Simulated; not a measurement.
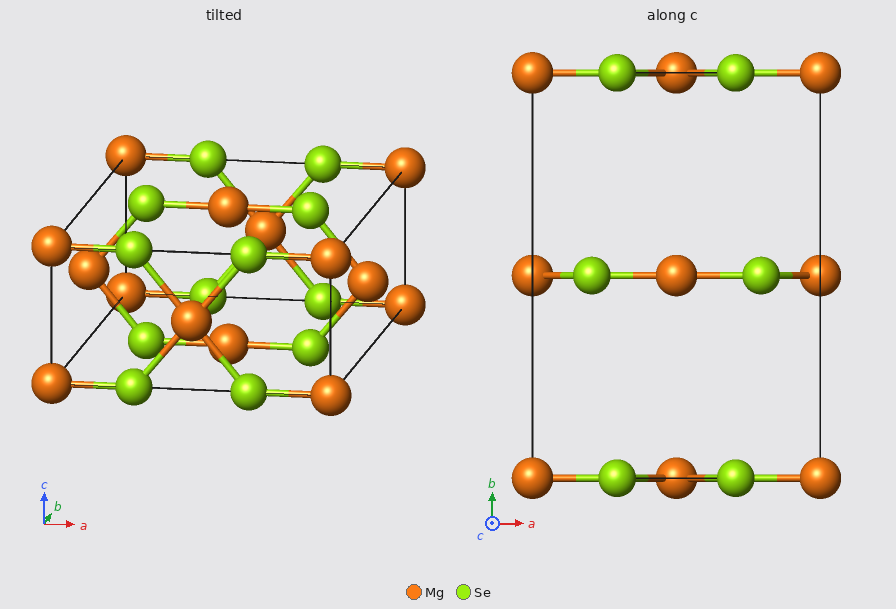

Ball-and-stick model, viewed slightly off an axis and along the c axis. Thin lines show the conventional unit cell, with boundary atoms drawn in all their periodic places. Cell: a = 8.13 Å, b = 11.44 Å, c = 4.03 Å, α = 90.00°, β = 90.00°, γ = 90.00°.

Origin of the cell: a structure type filled with these elements by a generator (whether the compound takes this form wasn't checked). Earlier steps of the study, as a rule a relaxation of our own, may have changed the cell and positions, so they can lie some per cent off the listed ones. It was run through an electronic-structure code as a DFT input.

### Describe the crystal.

It has the composition MgSe. It takes space group Cmmm (No. 65) on a base-centred orthorhombic lattice. The cell has 8 atoms, namely 4 Mg, 4 Se. Se is linked to three Mg at about 2.4 to 2.6 Å. Mg takes two kinds of site: 2a with two Se in a linear arrangement at about 2.4 Å; 2c with four Se in a distorted square planar arrangement at about 2.6 Å. The contacts within bonding distance build MgSe layers parallel to (010).

Theory: DFT PBE, scalar-relativistic, plane waves, PAW. Numerical settings: E_cut = 420 eV, k-points about 0.24 Å⁻¹ apart, Gaussian smearing of 0.02 eV, no spin polarisation.

### Is the electronic structure metallic or gapped?

A semiconductor at this level, with a gap of 1.19 eV, indirect.

### How charged are the atoms, by the Bader scheme?

Mg +1.49 to +1.61 e; Se -1.55 e.

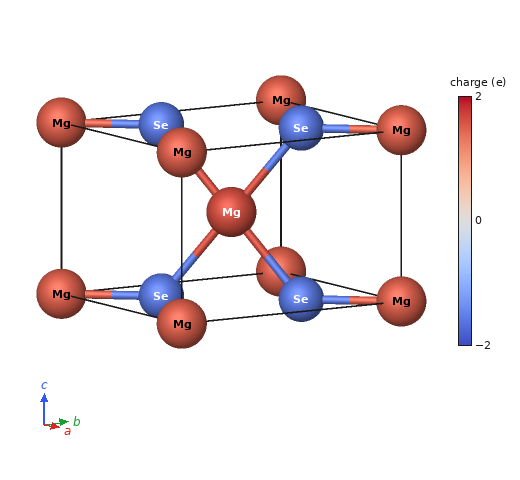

The atoms coloured by those charges. The run's cell of 4 atoms is drawn, so axes and origin can differ from the first picture.

### Is this an equilibrium geometry for the method given?

Yes. All forces vanish to within 0.01 eV/Å. The pressure is 0.0 GPa, close to zero.

Time and hardware: the PBE single point behind this (4 atoms in its input) took 83 s (wall time) on one thread of Intel Xeon at 2.7 GHz, with a peak memory of 0.8 GiB. The command was `dft run input.yaml --threads 1 --pin off --max-ram 2560MiB --backend cpu --events-out ev --progress --plain --runs-dir out`. The host was shared, and the program was a development build.
